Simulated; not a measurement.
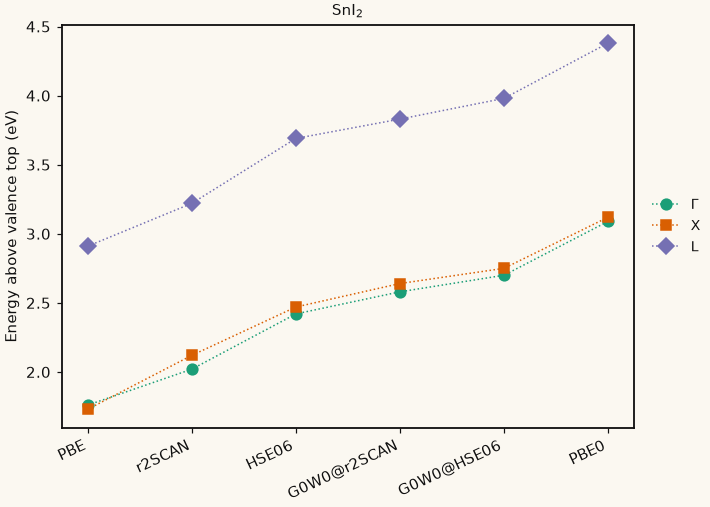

Lowest conduction level at each named k point, counted from the valence-band top at X, by several methods on one cell of fluorite-type SnI2, space group Fm-3m, 3 atoms in the primitive cell, relaxed with r2SCAN; cubic a = 7.829 Å. All runs are without spin-orbit coupling and carry no moments. The smallest gap lies off these points.

> Does G0W0@HSE06 shift these levels rigidly from HSE06?

The shifts are +0.28 eV at Γ, +0.28 eV at X and +0.29 eV at L, and at points that aren't plotted +0.24 eV (W): over the named points that both runs hold, a spread of 0.05 eV on a mean of 0.27 eV, so one shift describes them well.

> How do the methods rank at Γ?

From low to high: PBE 1.76, r2SCAN 2.02, HSE06 2.42, G0W0@r2SCAN 2.58, G0W0@HSE06 2.70, PBE0 3.09 eV.

```csv
method,program,Γ (eV),X (eV),L (eV)
PBE,unnamed code,1.76,1.73,2.91
r2SCAN,unnamed code,2.02,2.12,3.22
HSE06,unnamed code,2.42,2.47,3.69
G0W0@r2SCAN,unnamed code,2.58,2.64,3.83
G0W0@HSE06,unnamed code,2.70,2.75,3.98
PBE0,unnamed code,3.09,3.12,4.38
```

Settings. PBE: built-in PAW set, 6×6×6 k mesh, 420 eV cutoff, Fermi-Dirac smearing of 0.02 eV. r2SCAN: built-in PAW set, 6×6×6 k mesh, 500 eV cutoff, fixed occupations. HSE06: built-in PAW set, 4×4×4 k mesh, 420 eV cutoff, fixed occupations. G0W0@r2SCAN: r2SCAN, built-in PAW set, 4×4×4 k mesh, 500 eV cutoff, fixed occupations, G0W0 with empty bands 451, screening cutoff 140 eV and frequency treatment contour deformation. G0W0@HSE06: HSE06, built-in PAW set, 4×4×4 k mesh, 420 eV cutoff, fixed occupations, G0W0 with empty bands 451, screening cutoff 140 eV and frequency treatment contour deformation. PBE0: built-in PAW set, 4×4×4 k mesh, 420 eV cutoff, fixed occupations.

These are six of the 11 methods that were run on this cell. Spin-orbit coupling is left out, which matters for I and Sn. The cell was built by a generator and needn't be a form met in nature. r2SCAN, HSE06, G0W0@r2SCAN, G0W0@HSE06 and PBE0: the PAW data sets were made with another functional. LDA, GGA and most meta-GGA functionals understate gaps. HSE06 and PBE0: the k mesh is thin for exact exchange. G0W0@r2SCAN and G0W0@HSE06: the k mesh is thin for GW. Over all k points computed the smallest gap is 1.45 eV in PBE, 1.75 eV in r2SCAN, 2.13 eV in HSE06, 2.28 eV in G0W0@r2SCAN, 2.39 eV in G0W0@HSE06 and 2.78 eV in PBE0. The GW values are at finite bands, cutoffs and mesh, short of the basis limit.

Time and hardware: 6 timed runs behind this (inputs of 3 atoms) needed 2 s to 11 min of wall time each (median 56 s), on 2 threads of Arm Neoverse V2 or Intel Xeon 6975P-C (Granite Rapids). Of these: PBE band structure, 2 s; r2SCAN single point, 3 s; HSE06 single point, 55 s; PBE0 single point, 57 s. Launch command of the longest: `dft run input.yaml --threads 2 --pin off --max-ram 3686MiB --backend cpu --events-out ev --progress --plain --runs-dir out`. Each time covers all that its run computed. The hosts were shared, and the program was a development build.
